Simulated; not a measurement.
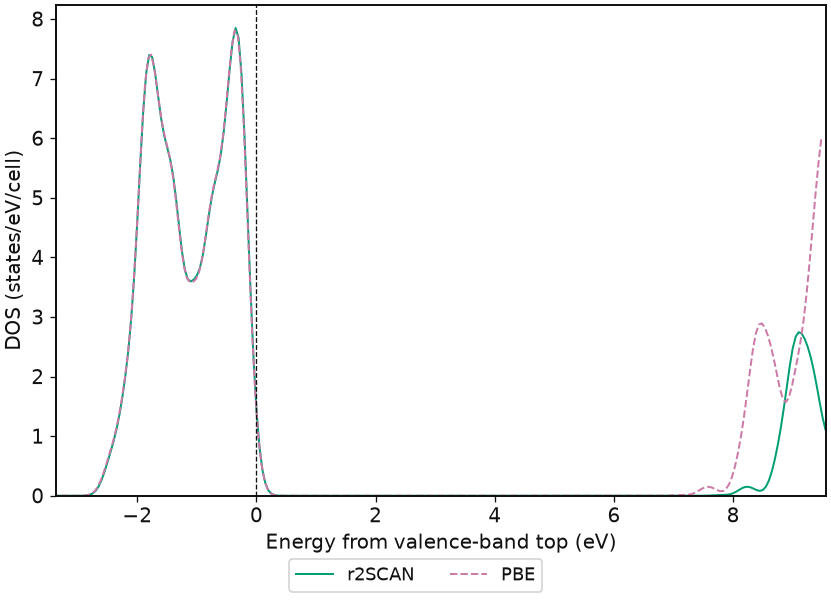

Total densities of states of CaF₂, space group R-3m (No. 166), 3 atoms in the cell, fluorite type, epitaxial (111) strain +3.9%, by two methods on the same cell. The curves are built from the levels of the k mesh with Gaussians 0.3 eV wide, which also blur the band edges. Each is counted from its own valence-band top.

**What changes from one method to the other?**

r2SCAN gives a gap of 7.79 eV and PBE gives a gap of 7.13 eV.

Settings. r2SCAN: DFT, r2SCAN, plane waves, PAW, no spin polarisation, 8×8×8 k mesh, 500 eV cutoff. PBE: DFT, PBE, plane waves, PAW, no spin polarisation, 8×8×8 k mesh, 420 eV cutoff.

Wall time of the runs with 3 atoms in the input: PBE single point, 0.91 s; r2SCAN single point, 1.8 s. They ran on 4 threads (processor not recorded). This isn't a like-for-like benchmark. The program was a development build.
